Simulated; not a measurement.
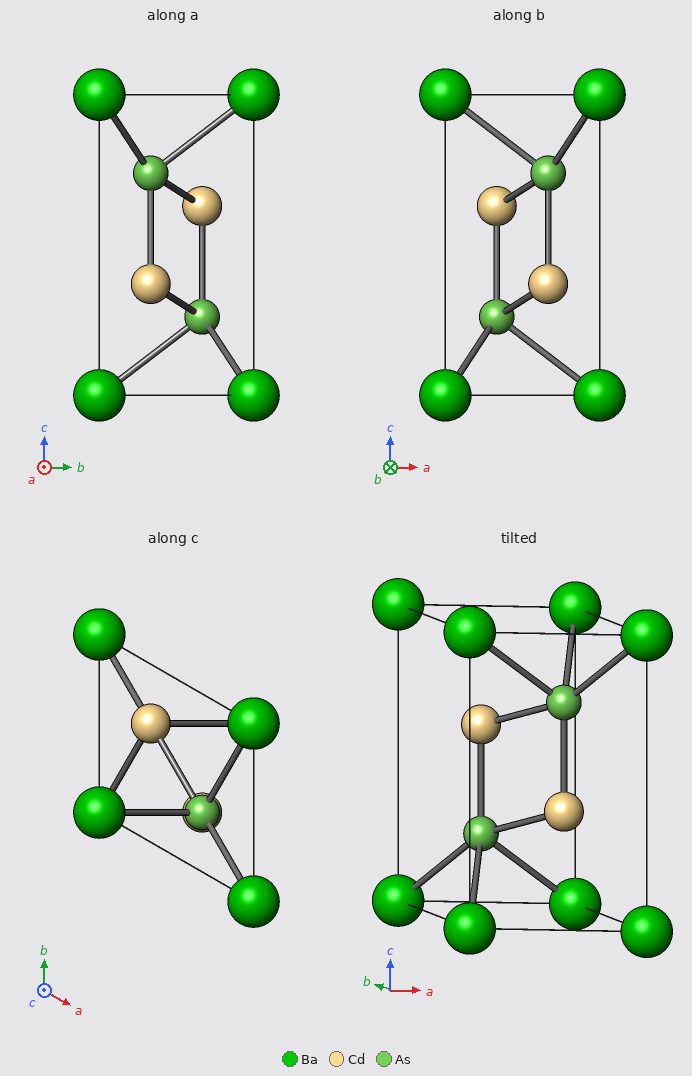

Shown here is a ball-and-stick view of the crystal, taken along the a axis, along the b axis, along the c axis and slightly off an axis. The parallelepiped is the conventional unit cell.

Lattice parameters: a = 4.4978 Å, b = 4.4978 Å, c = 7.5966 Å, α = 90.000°, β = 90.000°, γ = 120.000°.

### Transcribe the picture into a CIF with its space group and independent sites, with free fractional coordinates to two decimals.

```cif
data_structure
_symmetry_space_group_name_H-M 'P -3 m 1'
_symmetry_Int_Tables_number 164
_cell_length_a 4.4978
_cell_length_b 4.4978
_cell_length_c 7.5966
_cell_angle_alpha 90.000
_cell_angle_beta 90.000
_cell_angle_gamma 120.000
_cell_volume 133.09
loop_
_atom_site_label
_atom_site_type_symbol
_atom_site_symmetry_multiplicity
_atom_site_Wyckoff_symbol
_atom_site_fract_x
_atom_site_fract_y
_atom_site_fract_z
_atom_site_occupancy
Ba1 Ba 1 a 0.00 0.00 0.00 1
Cd1 Cd 2 d 0.3333 0.6667 0.63 1
As1 As 2 d 0.3333 0.6667 0.26 1
```

It goes back to a structure type filled with these elements by a generator (whether the compound takes this form wasn't checked). Earlier steps of the study may have refined or changed the cell and positions. It went into a calculation with the program.

Run time: the PBEsol phonon run behind this took 2.6 min of wall time on 4 threads of Intel Xeon Platinum 8375C (Ice Lake), with a peak memory of 4.7 GiB. Launch command: `dft run input.yaml --threads 4 --pin off --max-ram 7372MiB --backend cpu --events-out ev --progress --plain --runs-dir out`. The host was shared with other jobs. The program was a development build.
